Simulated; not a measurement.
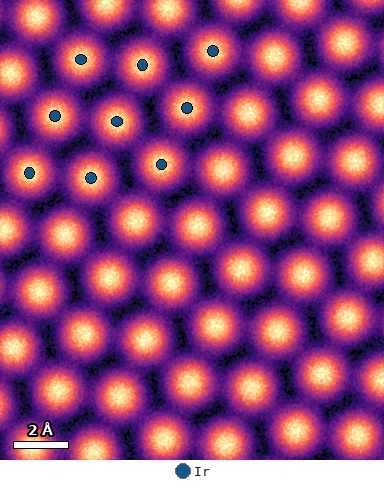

Dark-field STEM-like image of Ir (P6_3/mmc, No. 194) along [100]. Simulated incoherent Z contrast: every atom adds Z^1.7 spread by a probe of 1.30 Å full width; channelling and multiple scattering are left out. The display is stretched by a gamma of 0.65; percentages refer to the linear signal. Shot noise was added. Structure used: coordinates from a relaxation with DFT, LDA (PW92), plane waves (420 eV) with PAW, scalar-relativistic; the starting structure was generated, so it need not be a known form of this composition.

Coloured dots in one corner mark the columns of the model.

> Interpret the image.

The columns repeat on a rectangular net of 2.34 × 4.39 Å (plane group p2mg). All columns are alike (Ir). The shortest distance between visible columns is 2.33 Å in projection. Along the beam the structure repeats every 2.71 Å (by the cell; the image doesn't show it).

Timing: the run behind this (2 atoms in its input) took 4.3 s of wall time on 2 threads of Intel Xeon 6975P-C (Granite Rapids). The host was shared, so the time is rough. The program was a development build.
